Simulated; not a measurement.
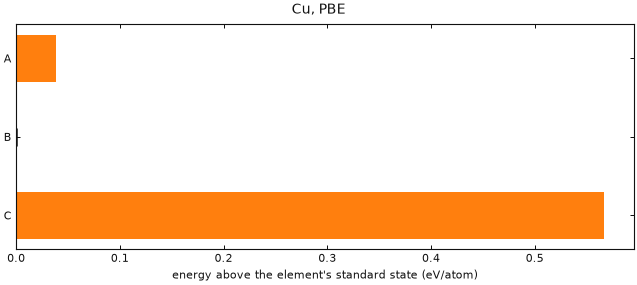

The plot gives the computed energy above the element's standard state of each starting structure type for Cu. The labels are replaced by letters. In alphabetical order the cases are: Bi type; Sb type; alpha-boron type.

Computed with an electronic-structure code: a formula put on the sites of a structure type, uncorrected energy per atom over the elements' standard states (H N O F Cl as gases), plane-wave PAW DFT, cell and atoms relaxed at 0 K and 0 GPa, spin start parallel or as listed, metals to 4 meV/atom. Level: PBE, no spin polarisation.

wave cutoff 420 eV.

The names give the starting types; a cell can relax into another structure.

**Which letter stands for which starting structure type?**

A: Bi type (0.038 eV/atom); B: Sb type (0.000 eV/atom); C: alpha-boron type (0.567 eV/atom).

Time and hardware: 3 timed runs behind this (PBE cell relaxation) took 6.1 to 75 s of wall time each, on 1 to 4 threads (processor not recorded). The program was a development build.
